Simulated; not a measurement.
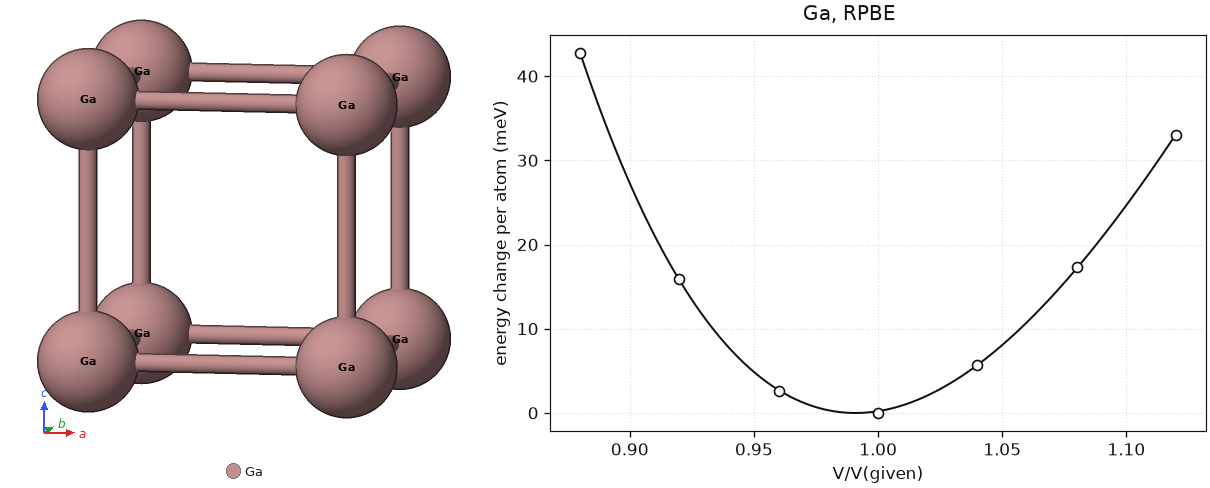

The picture above shows the energy change per atom against V/V(given) for Ga, space group Pm-3m (No. 221). The conventional cell is drawn beside the plot.

Structure:
```xyz
1
Lattice="2.7624 0.0000 0.0000 0.0000 2.7624 0.0000 0.0000 0.0000 2.7624" Properties=species:S:1:pos:R:3 pbc="T T T"
Ga    0.0000    0.0000    0.0000
```

Calculation: plane-wave DFT, scalar-relativistic PAW made under PBE with cores redone for the functional, no dispersion; the given relaxed cell is scaled uniformly, energy at zero smearing counts from the unscaled cell, pressure at the given Fermi-Dirac smearing is positive in compression. Level: RPBE, no spin polarisation.

wave cutoff 420 eV; smearing width 0.1 eV; k mesh 13×13×13.

V(given) is 21.08 Å³/atom.

From this curve and the settings, what does the calculation give for the pressure at the same points?

The pressure falls from 6.67 GPa at V/V(given) 0.88 to −3.33 GPa at 1.12, and changes sign near 0.99.

```json
{"V/V(given)": "0.88", "pressure (GPa)": "6.67"}
{"V/V(given)": "0.92", "pressure (GPa)": "3.80"}
{"V/V(given)": "0.96", "pressure (GPa)": "1.53"}
{"V/V(given)": "1.00", "pressure (GPa)": "-0.26"}
{"V/V(given)": "1.04", "pressure (GPa)": "-1.62"}
{"V/V(given)": "1.08", "pressure (GPa)": "-2.59"}
{"V/V(given)": "1.12", "pressure (GPa)": "-3.33"}
```

Timing: 7 timed runs behind this (RPBE equation of state) needed 1 to 1.5 s of wall time each (median 1.1 s), on 2 threads of Arm Neoverse N1. Launch command: `dft run input.yaml --threads 2 --pin off --max-ram 5120MiB --backend cpu --events-out ev --progress --plain --runs-dir out`. The hosts were shared, and the program was a development build.
